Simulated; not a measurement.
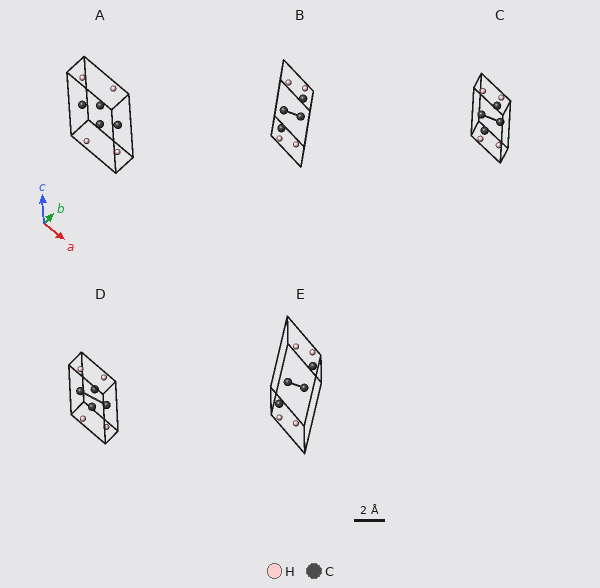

5 geometries from one relaxation of a crystal of HC2 (a generated structure, set up in I4/mcm) (coarse preliminary run), in shuffled order. Style: ball-and-stick. Shown: the cell of the calculation, slightly off an axis.

These are results of DFT PBE+D3(BJ), scalar-relativistic, plane waves, PAW, not measurements. (plane-wave cutoff 420 eV; k-point mesh 6 × 6 × 6; occupations gaussian; smearing width 0.1 eV; no spin polarisation; cell and atoms relaxed; force threshold 0.04 eV/Å; at most 70 steps)

Question: Put them in the order of the run, from the start to the converged end.

Answer: A, D, C, B, E. They are steps 0, 5, 9, 13, 26, at +21.891 eV per cell of the calculation, +13.652 eV per cell of the calculation, +7.663 eV per cell of the calculation, +1.703 eV per cell of the calculation relative to the last. The energy falls by 21.891 eV per cell of the calculation in 23 accepted moves (26 points after the start). The largest force component goes from 0.093 to under 0.0001 eV/Å. The pressure goes from −25.01 to 0.21 GPa. At 3 points the geometry stayed and the basis and grid were re-selected for the new cell (energy shift of 0.172 eV per cell of the calculation at most each time). The largest moves relative to the cell, 0.89 Å, are those of C atoms. H stays in place. Cell: a = b = c 4.813 → 5.349 Å (+11.1 %), α 104.3° → 93.2°, β 104.3° → 93.2°, γ 120.4° → 152.5°. Volume −17.7 %. Near-neighbour distances that change, for instance: C–C 2.787 → 1.273 Å. New near contacts form, among them: C–C (2.79 → 1.27 Å). The space group (tolerance 0.01 Å) goes from I4/mcm (No. 140) to P4/mmm (No. 123).

Time and hardware: the PBE+D3(BJ) cell relaxation behind this (6 atoms in its input) needed 2.4 min of wall time on one thread of Intel Xeon at 2.5 GHz (Skylake/Cascade Lake), with a peak memory of 0.38 GiB. The command was `dft run input.yaml --threads 1 --pin off --max-ram 2560MiB --backend cpu --events-out ev --progress --plain --runs-dir out`. The host was shared, so the time is rough. The program was a development build.
